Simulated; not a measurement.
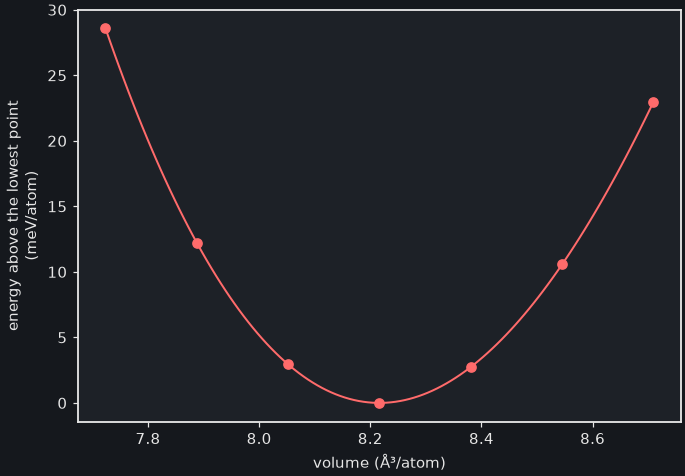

Plotted: energy above the lowest point against volume for MnO₂, space group Fm-3m (No. 225) (one of a set of cubic test structures, which need not be the stable phase).

Method: equation of state of a cubic crystal from periodic Kohn-Sham density functional theory without spin, third-order Birch-Murnaghan fit to the free energies; pressure corrected for the finite basis (development build). Level: PBE.

- structure type: fluorite
- atoms in cell: 3
- space group number: 225
- lattice centring: face-centred primitive
- k mesh: 14×14×14
- occupation method: Fermi–Dirac
- occupation width: 0.06123 eV
- wave cutoff: 700 eV
- datasets: hard PAW
- density tolerance: 1e−09 eV
- bands: 18
- density cutoff ratio: 4
- search for lower states: default

From this curve and the settings, what does the calculation give for the pressure at the same points?

The pressure falls from 19.7 GPa at volume 7.7235 Å³/atom to −14.1 GPa at 8.7095 Å³/atom, and changes sign near 8.22 Å³/atom.

```tsv
volume (Å³/atom)	pressure (GPa)
7.7235	19.7
7.8878	12.4
8.0522	5.8
8.2165	0.0
8.3808	-5.2
8.5451	-9.9
8.7095	-14.1
```

Note: cubic model structure, not the ambient form; modest k-mesh, values are not fully converged in k; no spin polarisation, a magnetic state may lie lower.
